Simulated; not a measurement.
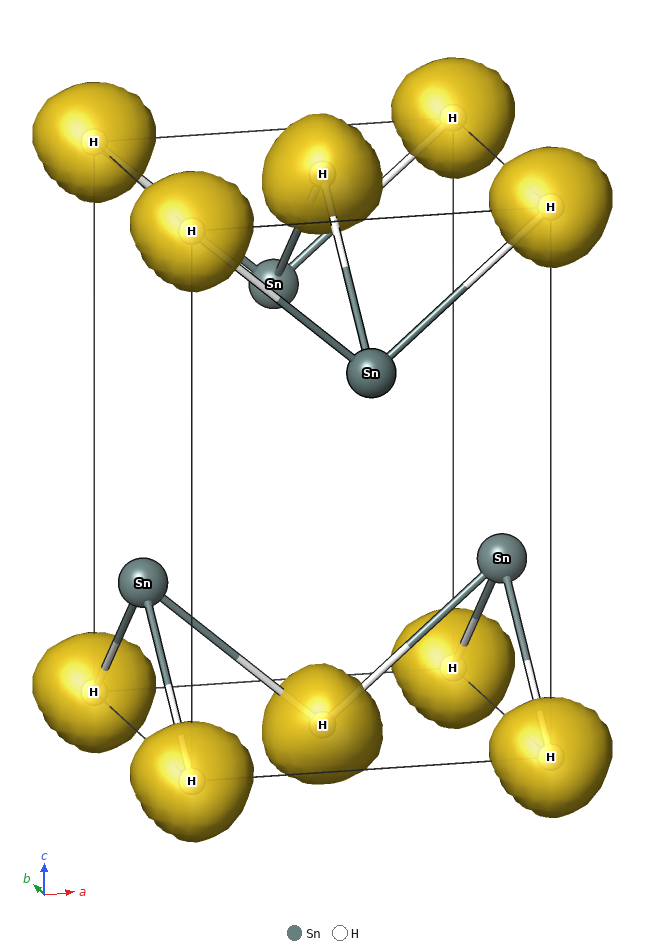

The picture shows: SnH. Isosurface of the ELF at 0.9 (yellow), seen slightly off an axis. Only the valence region is drawn (cores and ρ < 0.01 e/Å³ removed). Sticks mark near contacts.

Space group P4/nmm; started from the litharge_129 prototype, which need not be the ambient phase.

All numbers below come from DFT PBE, scalar-relativistic, plane waves, PAW.

What do the ELF domains correspond to?

Answer. At this value the surface marks out two regions around hydrogen nuclei, counted in one cell of 4 atoms. Any copies at cell faces, edges or corners count once.

Values along some short contacts:
Sn–H (2.30 Å): the ELF climbs to about 1 towards the hydrogen.

Metal or insulator at this level of theory?

Answer. It is metallic or semimetallic at this level of theory: no gap opens.

Run time: the PBE cell relaxation behind this (4 atoms in its input) took 71 s of wall time on one thread of Intel Xeon 6975P-C (Granite Rapids), with a peak memory of 0.55 GiB. The host was shared, so the time is rough. The program was a development build.
